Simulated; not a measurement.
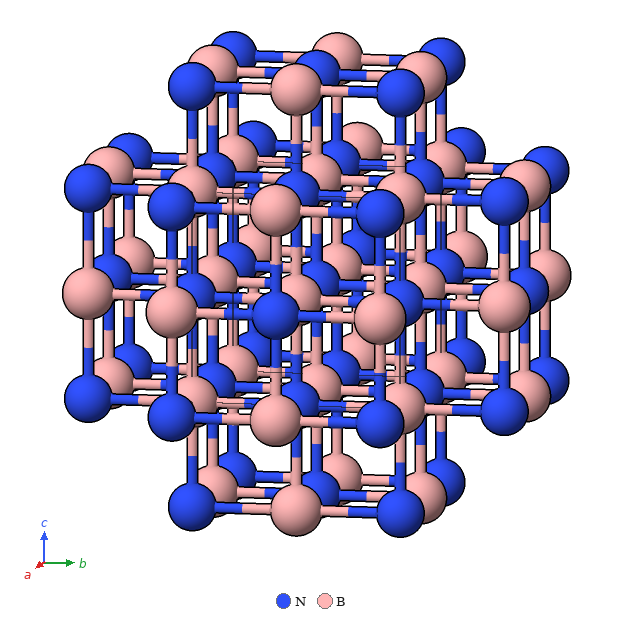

This ball-and-stick model is shown slightly off an axis. One drawn cell (a repeat of the simulation cell) is framed, with atoms on its boundary repeated. The first bonded neighbours in the surrounding cells are also shown.

BN, a = 3.492 Å, b = 3.492 Å, c = 3.492 Å, α = 90.00°, β = 90.00°, γ = 89.07°. Strictly the space group is Immm (No. 71, within 0.01 Å). It is a distorted form of a face-centred cubic structure, space group Fm-3m (No. 225) within 0.25 Å: rock salt (NaCl type). The model was built from a structure type filled with these elements by a generator (whether the compound takes this form wasn't checked). The cell was then strained or its atoms displaced on purpose. The program was used for an electronic-structure calculation on it.

This one geometry was computed with an electronic-structure code (DFT, plane waves, PAW) at three levels of theory: r2SCAN, PBE and HSE06. It was relaxed with r2SCAN and then strained.

Question: Which level gives the highest pressure at this volume, and what does that say about its equilibrium volume?

Answer: Highest: PBE (4.0 GPa), which points to the largest equilibrium volume. Lowest, with the smallest volume: HSE06 (-8.3 GPa). Levels within 0.5 GPa of each other can't be told apart.

Question: How does the band gap change with the level of theory?

Answer: PBE: a gap of 1.05 eV, indirect; r2SCAN: a gap of 1.18 eV, indirect; HSE06: a gap of 2.03 eV, indirect.

Question: Collect the results in a table.

Answer:
| level | cutoff (eV) | k-mesh of the run's cell | gap (eV) | pressure (GPa) |
| --- | --- | --- | --- | --- |
| r2SCAN | 500 | 12×12×12 | 1.18 | 0.1 |
| PBE | 420 | 12×12×12 | 1.05 | 4.0 |
| HSE06 | 420 | 8×8×8 | 2.03 | -8.3 |

Gaps are taken on the k-mesh, the band path or extra points of each run.

Wall-clock times with 2 atoms in the input: PBE single point, 1.5 s; r2SCAN single point, 3 s; HSE06 single point, 24 s. They ran on 4 threads of Arm Neoverse N1. Launch command: `dft run input.yaml --threads 4 --pin off --max-ram 3686MiB --backend cpu --events-out ev --progress --plain --runs-dir out`. Each time covers all that its run computed. The hosts were shared with other jobs. The program was a development build.
